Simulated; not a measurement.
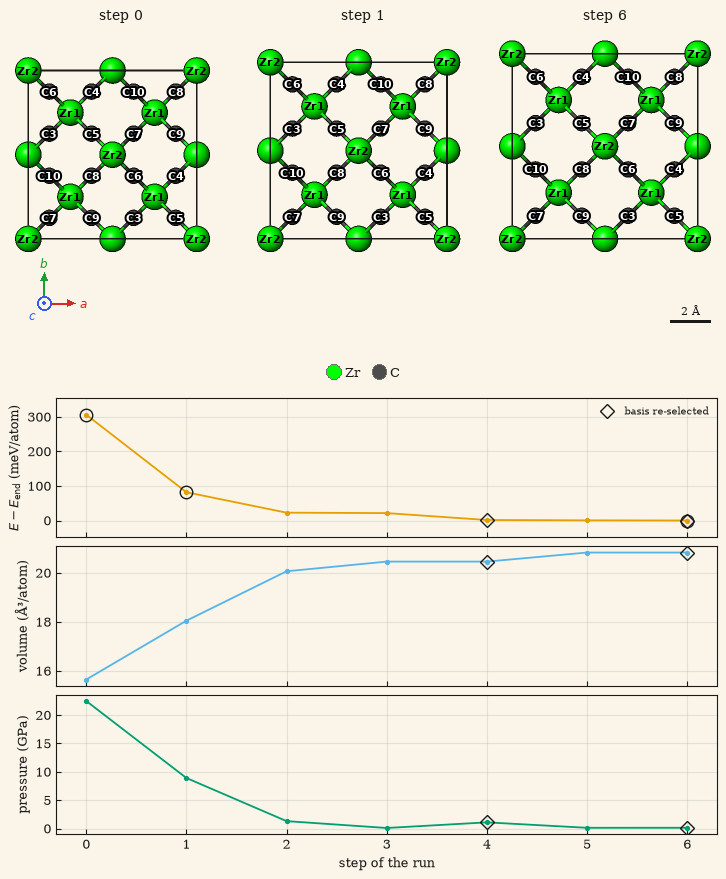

Frames of a relaxation of solid ZrC$_{4}$ (a generated structure, set up in Fd-3m) (coarse preliminary run), marked on the history of the run. The picture is a ball-and-stick view of the conventional cell (4 times the calculation's cell), seen along the c axis. Lengths and directions refer to the drawn axes.

Computed with DFT PBE, scalar-relativistic, plane waves, PAW. Set-up: plane-wave cutoff 420 eV; k-point mesh 4 × 4 × 4; occupations gaussian; smearing width 0.1 eV; no spin polarisation; cell and atoms relaxed; force threshold 0.04 eV/Å; at most 70 steps.

> What happens along the run?

The energy falls by 306 meV per atom in 4 accepted moves (6 points after the start). All forces vanish by symmetry, so only the cell relaxes. Pressure: 22.49 GPa at the start and 0.14 GPa at the end. At 2 points the geometry stayed and the basis and grid were re-selected for the new cell (energy shift of 20.0 meV per atom at most each time). No atom moves by more than 0.005 Å relative to the cell. The drawn cell changes as follows: a = b = c 8.554 → 9.410 Å (+10.0 %); the volume changes by +33.1 %. Some distances before and after: Zr1–C3 1.852 → 2.037 Å. The space group stays Fd-3m (No. 227). Cost: 22 s on 1 thread of Arm Neoverse V2, on a shared host, peak memory 0.43 GiB. Energy changes below include the shifts from bases selected anew. From step 0 to 1: volume +15.3 %, energy −224 meV per atom. From step 1 to 6: volume +15.4 %, energy −81.8 meV per atom.

```json
{"step": "0", "E − E(0), meV/atom": "0.00", "pressure, GPa": "22.49", "volume, Å³/atom": "15.646", "note": ""}
{"step": "1", "E − E(0), meV/atom": "-224.49", "pressure, GPa": "8.92", "volume, Å³/atom": "18.047", "note": ""}
{"step": "2", "E − E(0), meV/atom": "-283.64", "pressure, GPa": "1.32", "volume, Å³/atom": "20.066", "note": ""}
{"step": "3", "E − E(0), meV/atom": "-284.90", "pressure, GPa": "0.11", "volume, Å³/atom": "20.461", "note": ""}
{"step": "4", "E − E(0), meV/atom": "-304.88", "pressure, GPa": "1.10", "volume, Å³/atom": "20.461", "note": "same geometry, new basis"}
{"step": "5", "E − E(0), meV/atom": "-305.84", "pressure, GPa": "0.14", "volume, Å³/atom": "20.831", "note": ""}
{"step": "6", "E − E(0), meV/atom": "-306.34", "pressure, GPa": "0.14", "volume, Å³/atom": "20.831", "note": "same geometry, new basis"}
```
